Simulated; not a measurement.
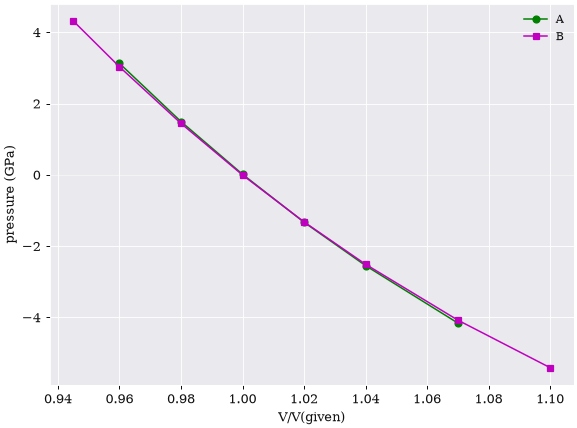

The picture above shows the pressure against V/V(given), with one curve for each functional, for LaSi (space group Pnma). The labels are replaced by letters. In alphabetical order the cases are: PBE; r2SCAN.

Computed with an electronic-structure code: plane-wave density functional theory, PAW datasets, Gaussian smearing 0.05 eV: equation of state, the given cell scaled in volume with shape and atoms relaxed at each volume (as far as symmetry leaves them free); third-order Birch-Murnaghan fit. All runs: no spin polarisation.

| setting | value |
| --- | --- |
| PAW set | soft_2 |
| k mesh | 4×8×6 |
| symmetry use | detected |

> Which letter stands for which functional?

A: r2SCAN; B: PBE.

Run times: 14 of the runs behind this (inputs of 8 atoms) took 15 to 68 s of wall time each (median 38 s), on 4 threads of AMD EPYC 9R45 (Zen 5) or Arm Neoverse V1. The hosts were shared with other jobs. The program was a development build.
